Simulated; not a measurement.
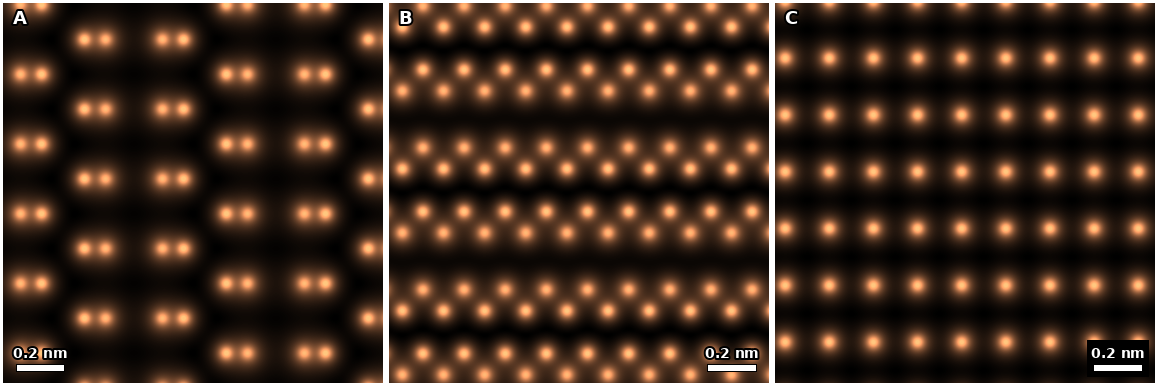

Three views of LaHg (Cmcm, No. 63) along different zone axes. Computed as the sum of neutral-atom potentials (tabulated electron scattering factors, B = 0.5 Å²) projected along the beam and smoothed by 0.25 Å; brighter is more positive. The display is stretched by a gamma of 0.7; percentages refer to the linear signal. Structure used: the geometry given to an electronic-structure calculation, possibly off equilibrium; the starting structure was generated, so it need not be a known form of this composition.

```xyz
8
Lattice="3.8135 0.0000 0.0000 0.0000 12.2617 0.0000 0.0000 0.0000 4.9064" Properties=species:S:1:pos:R:3 pbc="T T T"
La    1.9067    7.9712    1.2266
La    0.0000   10.4214    3.6798
Hg    1.9067   11.3407    1.2266
Hg    0.0000    7.0519    3.6798
La    0.0000    1.8403    1.2266
La    1.9067    4.2905    3.6798
Hg    0.0000    5.2099    1.2266
Hg    1.9067    0.9210    3.6798
```

Match the panels to the zone axes [010], [101] and [102].

Answer. A is [101]: projected cell 3.01 × 6.31 Å, 104°, plane group c2mm. B is [102]: projected cell 1.78 × 6.13 Å, 90°, plane group p2mg. C is [010]: projected cell 1.91 × 2.45 Å, 90°, plane group p2mm.

The PBEsol single point behind this (4 atoms in its input) took 56 s of wall time on 4 threads (processor not recorded). The program was a development build.
